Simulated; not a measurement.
System: Re (space group Pm-3m).

Method: plane-wave DFT, scalar-relativistic PAW made under PBE with cores redone for the functional, no dispersion; the given relaxed cell is scaled uniformly, energy at zero smearing counts from the unscaled cell, pressure at the given Fermi-Dirac smearing is positive in compression. All runs: no spin polarisation.

- smearing width: 0.1 eV
- k mesh: 14×14×14

Settings that differ: r2SCAN: wave cutoff 500 eV; PBE: wave cutoff 420 eV; V(given) differs: r2SCAN 16.87 Å³/atom, PBE 17.18 Å³/atom.

What does the calculation give for the pressure against V/V(given), with one curve for each functional? The cases: r2SCAN; PBE.

The fitted equilibrium volumes, smallest first, are r2SCAN 16.82, PBE 17.13 Å³/atom. The fitted bulk moduli, smallest first, are PBE 261, r2SCAN 276 GPa. For r2SCAN, the pressure falls from 45.33 GPa at V/V(given) 0.88 to −24.79 GPa at 1.12, and changes sign near 1.00. For PBE, the pressure falls from 43.08 GPa at V/V(given) 0.88 to −23.23 GPa at 1.12, and changes sign near 1.00.

r2SCAN:
```tsv
V/V(given)	pressure (GPa)
0.88	45.33
0.92	26.60
0.96	11.53
1.00	-0.65
1.04	-10.49
1.08	-18.42
1.12	-24.79
```

PBE:
```tsv
V/V(given)	pressure (GPa)
0.88	43.08
0.92	25.25
0.96	10.94
1.00	-0.57
1.04	-9.83
1.08	-17.27
1.12	-23.23
```

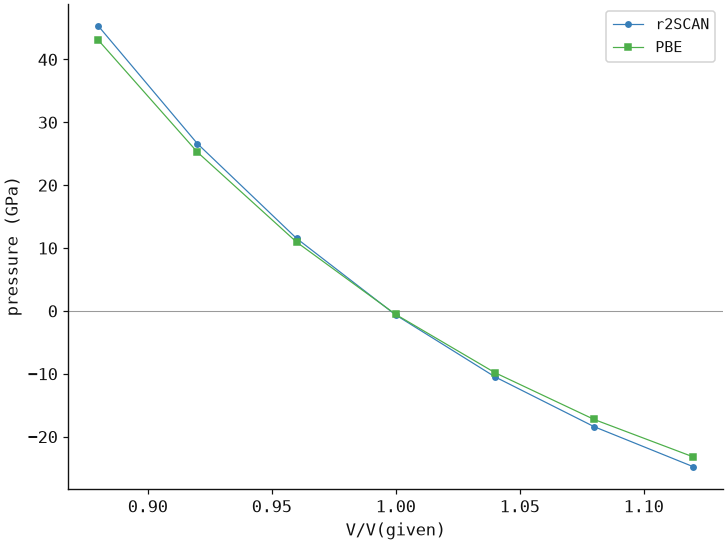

Wall time of the runs: PBE equation of state (7 runs), 1.9 to 3.3 s each; r2SCAN equation of state (7 runs), 4.9 to 7.7 s each. They ran on one thread of Intel Xeon Platinum 8259CL (Skylake/Cascade Lake). Launch command: `dft run input.yaml --threads 1 --pin off --max-ram 3584MiB --backend cpu --events-out ev --progress --plain --runs-dir out`. This isn't a like-for-like benchmark. The hosts were shared, and the program was a development build.
